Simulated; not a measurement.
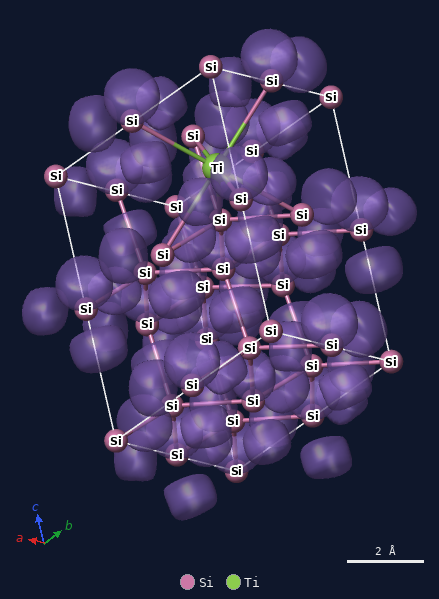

Figure. TiSi16 (cell with a defect). Isosurface of the ELF at 0.75 (purple), seen at an oblique angle. Core shells and regions of very low density are left out. Sticks mark near contacts.

Computed without spin polarisation; PAW files of the earlier set (soft_1).

Method: DFT PBE, scalar-relativistic, plane waves, PAW.

Core electrons are frozen (PAW), and the valence fields are smoothed inside the atomic spheres.

```
Si Ti
1.0
     0.00000    5.43000    5.43000
     5.43000    0.00000    5.43000
     5.43000    5.43000    0.00000
Si Ti
16 1
Direct
  0.99973 0.00097 0.99924
  0.12329 0.12414 0.12292
  0.00369 0.00380 0.49590
  0.12345 0.12410 0.62887
  0.00350 0.49714 0.00288
  0.12323 0.63053 0.12275
  0.00354 0.49711 0.49573
  0.13692 0.62150 0.62045
  0.49627 0.00398 0.00323
  0.62934 0.12413 0.12301
  0.49646 0.00377 0.49601
  0.62111 0.13688 0.62089
  0.49621 0.49713 0.00297
  0.62092 0.62178 0.13612
  0.50025 0.50007 0.49935
  0.62101 0.62140 0.62058
  0.75007 0.75032 0.74939
```

Question: Describe the localisation domains.

Answer: The surface consists of 32 regions between bonded Si–Si atoms, counted in one cell of 17 atoms. Any copies at cell faces, edges or corners count once.

Values along some short contacts:
Si–Si (2.28 Å): the ELF peaks at about 0.95 between the atoms. Ti–Si (2.42 Å): the ELF peaks at about 0.60 in the valence shell of Si, 0.9 Å from its nucleus, and is about 0.35 at the midpoint.

Question: Metal or insulator at this level of theory?

Answer: It is gapless in this calculation (a metal or semimetal).

The PBE relaxation behind this (17 atoms in its input) took 36 s of wall time on one thread of Arm Neoverse V1, with a peak memory of 0.55 GiB. The command was `dft run input.yaml --threads 1 --pin off --max-ram 3072MiB --backend cpu --events-out ev --progress --plain --runs-dir out`. The host was shared, so the time is rough. The program was a development build.
